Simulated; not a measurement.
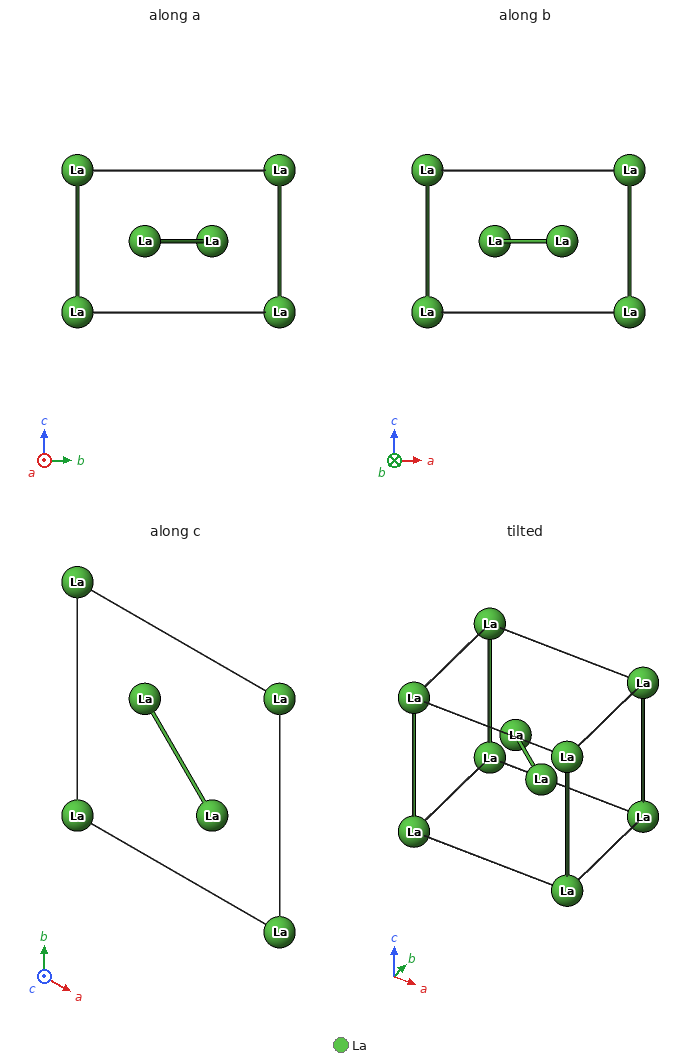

View along the a axis, along the b axis, along the c axis and slightly off an axis, drawn as a ball-and-stick model. The edges of the conventional unit cell are marked.

Lattice parameters: a = 6.0320 Å, b = 6.0320 Å, c = 3.6710 Å, α = 90.000°, β = 90.000°, γ = 120.000°.

**From the views, write a CIF in P1 with every atom of the cell.**

```cif
data_structure
_symmetry_space_group_name_H-M 'P 1'
_symmetry_Int_Tables_number 1
_cell_length_a 6.0320
_cell_length_b 6.0320
_cell_length_c 3.6710
_cell_angle_alpha 90.000
_cell_angle_beta 90.000
_cell_angle_gamma 120.000
_cell_volume 115.67
loop_
_atom_site_label
_atom_site_type_symbol
_atom_site_fract_x
_atom_site_fract_y
_atom_site_fract_z
_atom_site_occupancy
La1 La 0.0000 0.0000 0.0000 1
La2 La 0.3333 0.6667 0.5000 1
La3 La 0.6667 0.3333 0.5000 1
```

Its origin is a structure type filled with this element by a generator (whether the element takes this form wasn't checked). Earlier steps of the study may have refined or changed the cell and positions. It was the input of a calculation with the program.

Cost: a run of the PBE equation of state behind this (3 atoms in its input) took 26 s on 2 threads of Arm Neoverse V2, with a peak memory of 0.47 GiB. Command: `dft run input.yaml --threads 2 --pin off --max-ram 6144MiB --backend cpu --events-out ev --progress --plain --runs-dir out`. The host was shared, so the time is rough. The program was a development build.
